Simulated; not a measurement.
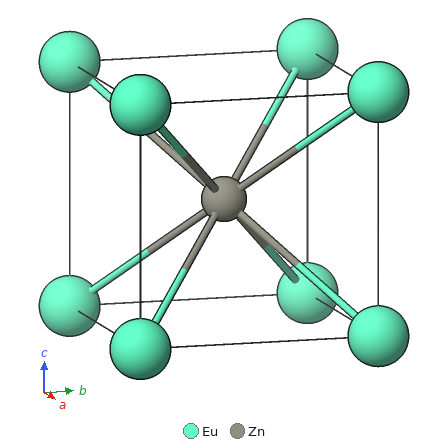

System: EuZn, space group Pm-3m (No. 221) (cell built by us, not taken from a database). The picture shows the cell.

Input file:
```
crystal:
  lattice:
    - [3.8079979286, 0.0, 0.0]
    - [0.0, 3.8079979286, 0.0]
    - [0.0, 0.0, 3.8079979286]
  atoms:
    - { symbol: Eu, position: [0.0, 0.0, 0.0], spin: 7.66 }
    - { symbol: Zn, position: [0.5, 0.5, 0.5] }
basis:
  ecutwfc: 420
  ecutrho_ratio: 4
kpoints:
  mp_grid: { grid: [8, 8, 8] }
  band_path:
    path:
      - [[0.0, 0.0, 0.0], [0.0, 0.5, 0.0], [0.5, 0.5, 0.0], [0.0, 0.0, 0.0], [0.5, 0.5, 0.5], [0.0, 0.5, 0.0]]
      - [[0.5, 0.5, 0.5], [0.5, 0.5, 0.0]]
    npoints: 6
hamiltonian:
  xc: pbe
  hubbard: { sites: [{ species: Eu, l: f, u_eff: 7.0 }] }
scf:
  occupations: { method: gaussian, width: 0.05 }
  lower_state_search: "off"
output:
  forces: true
  stress: true
  eigenvalues: true
  populations: true
  hubbard: { sites: [{ species: Eu, l: f }] }
  eigenstates:
    nscf_kmesh: { grid: [8, 8, 8] }
    top_band: c37
    exchange_couplings: { magnetic: [{ site: 0 }] }
    magnetocrystalline_anisotropy: {}
magnetization:
  spin_polarized: true
checkpoint:
  read: start.run
  write: ck
  compress: false
  write_wavefunctions: false
  write_every: 100000
```

Command:
```bash
dft run input.yaml --threads 4 --pin off --max-ram 9216MiB --backend cpu --events-out ev --progress --plain --runs-dir out
```

How it was computed, with an electronic-structure code: plane-wave density functional theory, PAW datasets, Gaussian smearing 0.05 eV: exchange couplings of a collinear magnet by the force theorem, energy is minus the sum of J e_i.e_j over ordered pairs of unit vectors (each pair twice, positive J parallel). Level: PBE+U, collinear spin. Hubbard U_eff: Eu 7 eV. The state reached is ferromagnetic.

PAW set soft_2; wave cutoff 420 eV; k mesh 8×8×8.

What does the calculation give for the exchange couplings J of atom 1 (Eu) to its nearest 10 shells of magnetic neighbours? The cases: 3.81 Å; 5.38 Å; 6.60 Å; 7.62 Å; 8.52 Å; 9.33 Å; 10.77 Å; 11.42 Å 1; 11.42 Å 2; 12.04 Å.

The nearest shell has J = −0.491 meV, which favours antiparallel moments. The least value, −0.491 meV, is that of 3.81 Å, and the largest, 1.189 meV, that of 6.60 Å. The partner atom is 1 in every case.

| neighbour shell | exchange coupling J (meV) | number of such neighbours | partner atom |
| --- | --- | --- | --- |
| 3.81 Å | −0.491 | 6 | 1 |
| 5.38 Å | −0.432 | 12 | 1 |
| 6.60 Å | 1.189 | 8 | 1 |
| 7.62 Å | 0.639 | 6 | 1 |
| 8.52 Å | 0.064 | 24 | 1 |
| 9.33 Å | −0.208 | 24 | 1 |
| 10.77 Å | −0.008 | 12 | 1 |
| 11.42 Å 1 | −0.372 | 6 | 1 |
| 11.42 Å 2 | −0.028 | 24 | 1 |
| 12.04 Å | −0.016 | 24 | 1 |

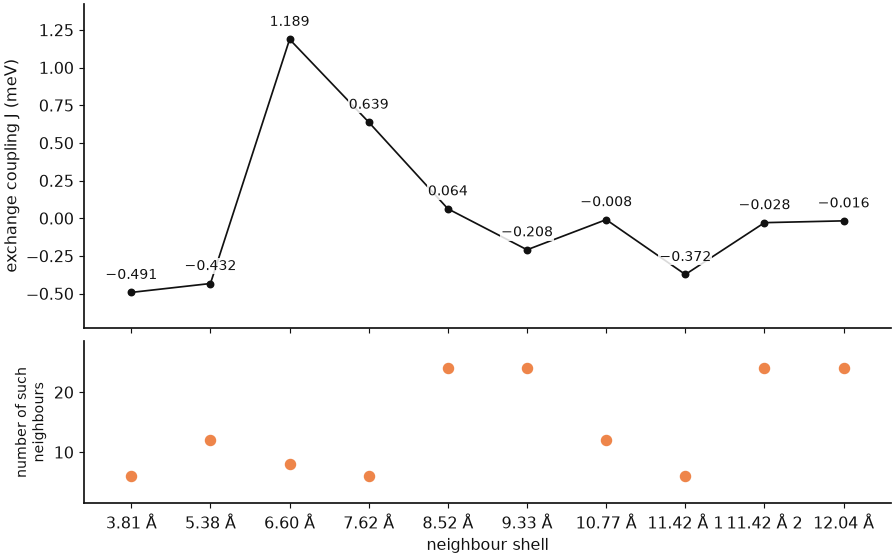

Note: couplings not converged in the mesh; filled bands differ between k-points; no spin-orbit coupling, which matters for these elements; not tested for a lower state; state of the open shells carried from another run; the upper empty bands still move some couplings by over a tenth of the largest.

Timing: the run behind this (2 atoms in its input, 2 SCF iterations) took 61 s (wall time) on 4 threads of Arm Neoverse V1, with a peak memory of 1.5 GiB. The host was shared, so the time is rough. The program was a development build.
